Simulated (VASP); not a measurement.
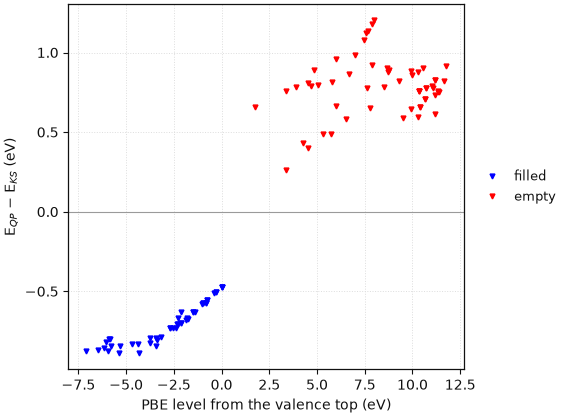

Quasiparticle corrections against the Kohn-Sham levels, at the k points for which they were computed.

System: GaN, space group F-43m, 2 atoms in the cell, zincblende type.

```cif
data_structure
_symmetry_space_group_name_H-M 'P 1'
_symmetry_Int_Tables_number 1
_cell_length_a 3.1805
_cell_length_b 3.1805
_cell_length_c 3.1805
_cell_angle_alpha 60.000
_cell_angle_beta 60.000
_cell_angle_gamma 60.000
_cell_volume 22.75
loop_
_atom_site_label
_atom_site_type_symbol
_atom_site_fract_x
_atom_site_fract_y
_atom_site_fract_z
_atom_site_occupancy
Ga1 Ga 0.00000 0.00000 0.00000 1
N1 N 0.25000 0.25000 0.25000 1
```

Computed with VASP: G0W0 on PBE, plane waves, PAW, 6×6×6 k mesh.

> By how much does GW open the gap?

The gap on the mesh goes from 1.77 eV in PBE to 2.89 eV, an opening of 1.13 eV before rounding.

> How is the correction shared between the two band edges?

The valence top moves by −0.47 eV and the conduction bottom by +0.66 eV.

These values hold for 67 empty bands and a screening cutoff of 120 eV on this mesh, not for the basis limit.
